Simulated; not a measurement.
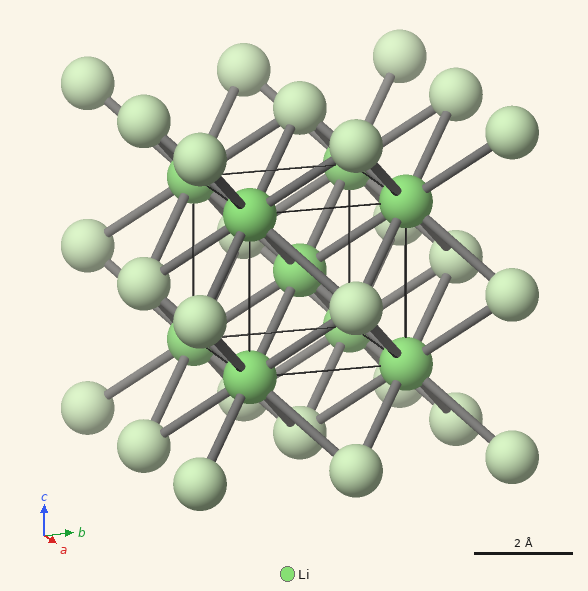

The crystal in a ball-and-stick representation, seen slightly off an axis. One drawn cell (a repeat of the simulation cell) is framed, with atoms on its boundary repeated. Every bond is drawn to its end, so some atoms lie outside the box, in fainter colours.

Li, a = 3.446 Å, b = 3.414 Å, c = 3.447 Å, α = 90.00°, β = 90.00°, γ = 90.00°. Strictly the space group is I4/mmm (No. 139, within 0.01 Å). It is a distorted form of a body-centred cubic structure, space group Im-3m (No. 229) within 0.25 Å: body-centred cubic (W type). Starting structure: a structure type filled with this element by a generator (whether the element takes this form wasn't checked). Earlier steps of the study may have refined or changed the cell and positions. It was the input of a calculation with the program.

This one geometry was computed with an electronic-structure code (DFT, plane waves, PAW) at three levels of theory: LDA, r2SCAN and PBE.

How does the band gap change with the level of theory?

Answer. All levels give a metal.

Collect the results in a table.

Answer.
| level | cutoff (eV) | k-mesh of the run's cell | gap (eV) | pressure (GPa) |
| --- | --- | --- | --- | --- |
| LDA | 420 | 24×24×24 | metal | -0.9 |
| r2SCAN | 500 | 24×24×24 | metal | 0.5 |
| PBE | 420 | 24×24×24 | metal | 0.0 |

Gaps are taken on the k-mesh, the band path or extra points of each run.

Wall-clock times: LDA single point, 1.7 min; PBE single point, 2.2 min; r2SCAN single point, 2.5 min. They ran on one thread of Arm Neoverse V1. Launch command: `dft run input.yaml --threads 1 --pin off --max-ram 2560MiB --backend cpu --events-out ev --progress --plain --runs-dir out`. This isn't a like-for-like benchmark. The hosts were shared, so the times are rough. The program was a development build.
